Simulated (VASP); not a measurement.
System: rocksalt CaS, space group Fm-3m (No. 225), 2 atoms in the primitive cell, relaxed with r2SCAN; cubic a = 5.696 Å. Starting point: PBE, VASP PAW GW set, no spin polarisation, no spin-orbit coupling, 4×4×4 k mesh, 400 eV cutoff, Gaussian smearing of 0.01 eV (VASP). Many-body step: G0W0 with empty bands 137, screening cutoff 120 eV and frequency points 64.

In PBE the smallest gap over these k points is 2.36 eV, with direct gaps of 3.17 eV at X, 4.15 eV at Γ and 6.35 eV at L.

What does G0W0 give?

Answer. Over the k points that were corrected, the smallest gap goes from 2.36 eV in PBE (Γ to X) to 4.13 eV in G0W0 (Γ to X), a change of +1.77 eV (+75 %). Counted from the valence top, the lowest empty level moves by +1.77 eV at X, +1.31 eV at Γ and +1.26 eV at L; over the 8 points that were corrected the shifts run from +1.26 to +2.19 eV: a spread of 0.93 eV on a mean of 1.81 eV, so one scissor shift doesn't describe this level. The top filled level also moves against the valence top, by −0.09 eV at X. The quasiparticle weight (renormalisation factor) lies between 0.74 and 0.79 for the top filled and first empty levels.

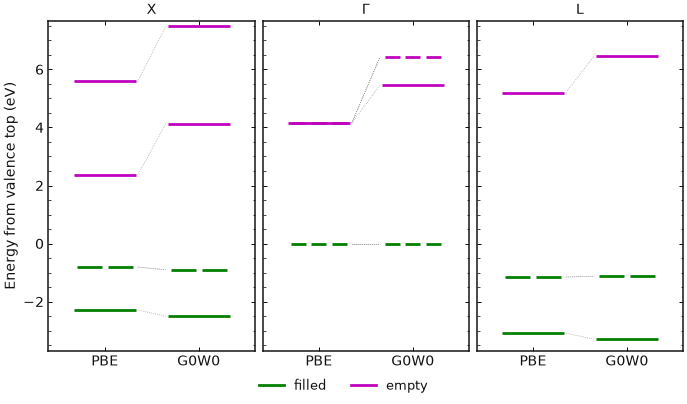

Levels at X, Γ and L in PBE and in G0W0, each set counted from its own valence top.

```csv
k point,PBE direct gap (eV),G0W0 direct gap (eV)
X,3.17,5.03
Γ,4.15,5.46
L,6.35,7.58
```

The k mesh is coarse (spacing up to 0.48 Å⁻¹), so the values aren't converged. Bands, cutoffs and mesh are finite, so these values aren't at the basis limit.
